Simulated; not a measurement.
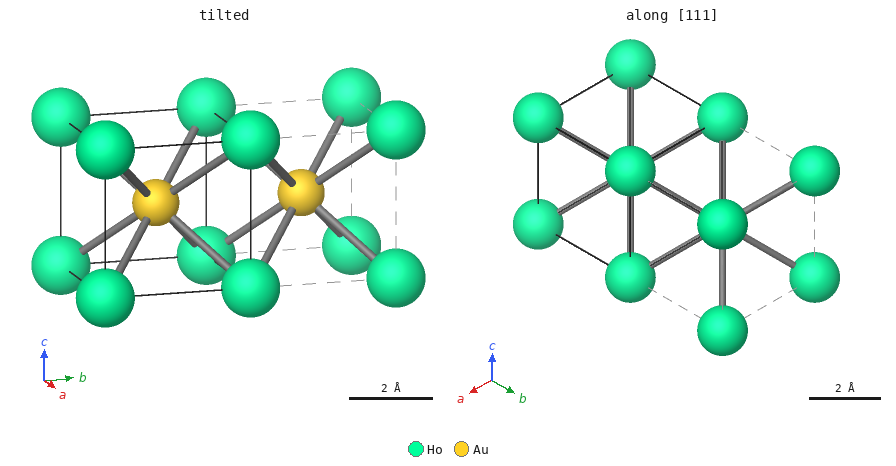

Structure drawing (ball-and-stick), viewed slightly off an axis and along [111]. Solid lines give the conventional unit cell, repeated here 1×2×1 times.

Summary of the structure:

Formula: HoAu. It takes space group Pm-3m (No. 221) on a primitive cubic lattice. The structure is of the kind named caesium chloride (CsCl, B2) type. The cell comprises 1 formula unit: 1 Ho, 1 Au. About every Ho there are eight Au in a cubic arrangement at about 3.2 Å. Au is coordinated by eight Ho in a cubic arrangement at about 3.2 Å. The bonds build a three-dimensional framework.

The starting point was a structure type known for this compound. Earlier steps of the study may have refined or changed the cell and positions. It went into a calculation with the program.

A run of the calculation behind this (2 atoms in its input, 2 SCF iterations) took 38 s of wall time on 2 threads of Arm Neoverse N1, with a peak memory of 0.58 GiB. The host was shared with other jobs. The program was a development build.
